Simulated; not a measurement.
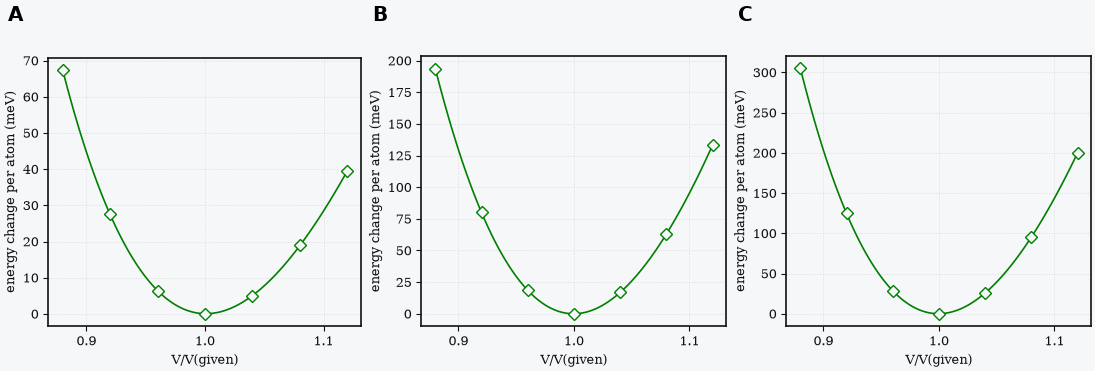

Each panel shows the energy change per atom against V/V(given) for one of these solids: Re, Fm-3m (No. 225), 15.0 Å³/atom; Ta, P6_3/mmc (No. 194), 18.7 Å³/atom; Zn, P6_3/mmc (No. 194), 15.2 Å³/atom.

Calculation: plane-wave DFT, scalar-relativistic PAW made under PBE with cores redone for the functional, no dispersion; the given relaxed cell is scaled uniformly, energy at zero smearing counts from the unscaled cell, pressure at the given Fermi-Dirac smearing is positive in compression. Level: PBE, no spin polarisation.

Which panel belongs to which solid?

A is Zn (energy change per atom from 0.00 meV to 67.38 meV, V0 15.17 Å³/atom, B0 74.5 GPa); B is Ta (energy change per atom from 0 meV to 194 meV, V0 18.73 Å³/atom, B0 189 GPa); C is Re (energy change per atom from 0 meV to 305 meV, V0 15 Å³/atom, B0 362 GPa).

Timing: 21 timed runs behind this (PBE equation of state) needed 4.9 to 13 s of wall time each (median 9.9 s), on one thread (processor not recorded). The program was a development build.
